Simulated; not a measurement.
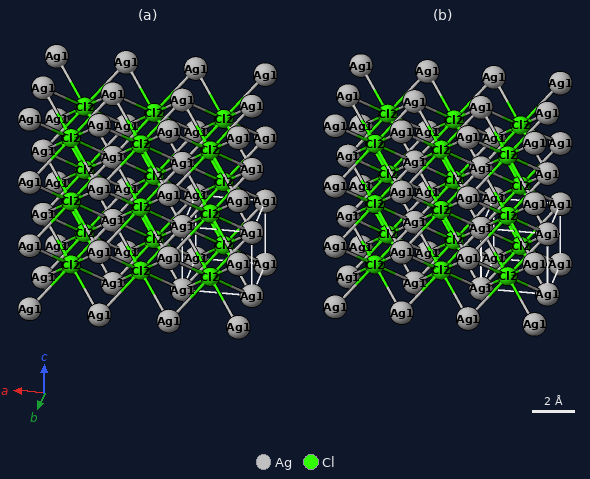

The structure of crystalline AgCl (built on the CsCl type) before (left) and after (right) a relaxation, at one scale.

A ball-and-stick model of the cell of the calculation, repeated 3 × 2 × 3 with one cell outlined, seen from a free direction.

Level of theory: DFT, LDA, plane waves, PAW. Set-up: plane-wave cutoff 420 eV; k-point mesh 6 × 6 × 6; occupations fermi dirac; smearing width 0.02 eV; no spin polarisation; cell and atoms relaxed; force threshold 0.005 eV/Å.

Describe what moved and what it gained.

Answer. The atoms keep their places relative to the cell (all moves are under 0.005 Å). The drawn cell changes as follows: a = b = c 3.431 → 3.278 Å (−4.5 %); the volume changes by −12.8 %. Among the contacts that change: Ag1–Cl2 2.971 → 2.838 Å. The space group stays Pm-3m (No. 221). Over 3 accepted moves (4 points after the start) the energy falls by 69.8 meV per atom. All forces vanish by symmetry, so only the cell relaxes. Pressure: −7.47 GPa at the start and −0.01 GPa at the end. The SCF was repeated once at an unchanged geometry on a basis and grid sized afresh for the cell, which shifted the energy by 0.3 meV per atom at most.

The LDA relaxation behind this (2 atoms in its input) took 11 s on 2 threads (processor not recorded). The command was `dft run input.yaml --threads 2 --pin off --max-ram 2211MiB --backend cpu --events-out ev --progress --plain --runs-dir out`. The program was a development build.
